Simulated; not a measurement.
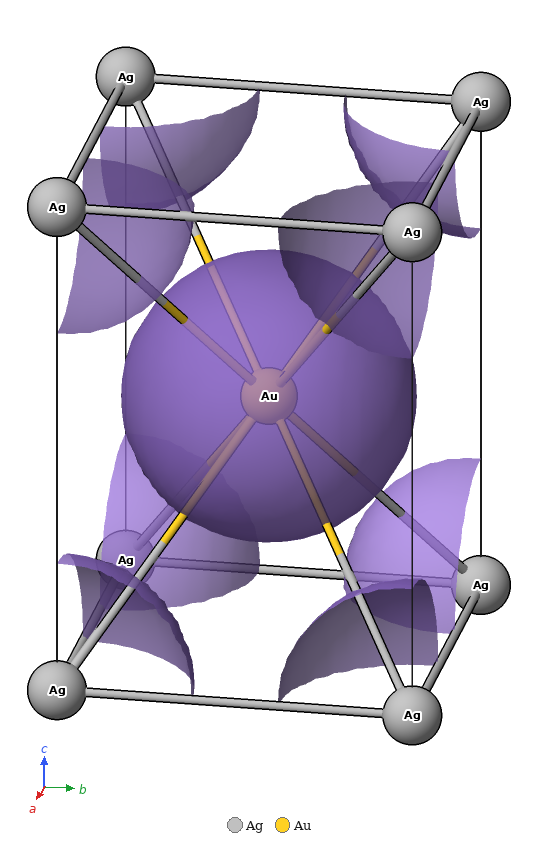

The picture shows: AgAu. Isosurface of the valence electron density at 0.4 e/Å³ (purple), seen at an oblique angle. Sticks mark near contacts.

Space group P4/mmm; a structure generated by program, which may or may not match a known phase.

Theory: DFT PBE, scalar-relativistic, plane waves, PAW.

Core electrons are frozen (PAW), and the valence fields are smoothed inside the atomic spheres.

Input file:

```
crystal:
  lattice:
    - [2.943940752, 0.0, 0.0]
    - [0.0, 2.943940752, 0.0]
    - [0.0, 0.0, 4.1227284361]
  atoms:
    - { symbol: Ag, position: [0.0, 0.0, 0.0] }
    - { symbol: Au, position: [0.5, 0.5, 0.5] }
basis:
  ecutwfc: 420
kpoints:
  mp_grid: { grid: [18, 18, 14] }
hamiltonian:
  xc: pbe
scf:
  occupations: { method: gaussian, width: 0.1 }
output:
  forces: true
  stress: true
  eigenvalues: true
  write_density: true
  write_potential: true
  elf: true
  volumetric_format: npy
relax:
  adjacent_minimum: "off"
  f_tol: 0.01
  max_steps: 80
  cell: { stress_tol: 0.05 }
```

Command:

```sh
dft run input.yaml --threads 1 --pin off --max-ram 2048MiB --backend cpu --events-out ev --progress --plain --runs-dir out
```

Below, planes, directions and counts refer to the conventional cell (a = 2.92 Å, b = 2.92 Å, c = 4.19 Å, α = 90.00°, β = 90.00°, γ = 90.00°).

The fields are those of the run's last geometry, not of the input's.

How is the density connected at this value?

At this value the density breaks into separate islands; it holds about 85 % of the electrons treated as valence (semicore included). It bridges none of the near contacts. It is pinched off along the sampled Ag–Ag (2.92 Å), Au–Au (2.92 Å) and Ag–Au (2.94 Å) contacts. On the grid the lowest density along these lines, outside the cores, is 0.19 e/Å³ (Ag–Ag, 2.92 Å), 0.26 e/Å³ (Au–Au, 2.92 Å) and 0.22 e/Å³ (Ag–Au, 2.94 Å).

Run time: the PBE cell relaxation behind this (2 atoms in its input) took 42 s (wall time) on one thread of Intel Xeon 6975P-C (Granite Rapids), with a peak memory of 0.63 GiB. The host was shared, and the program was a development build.
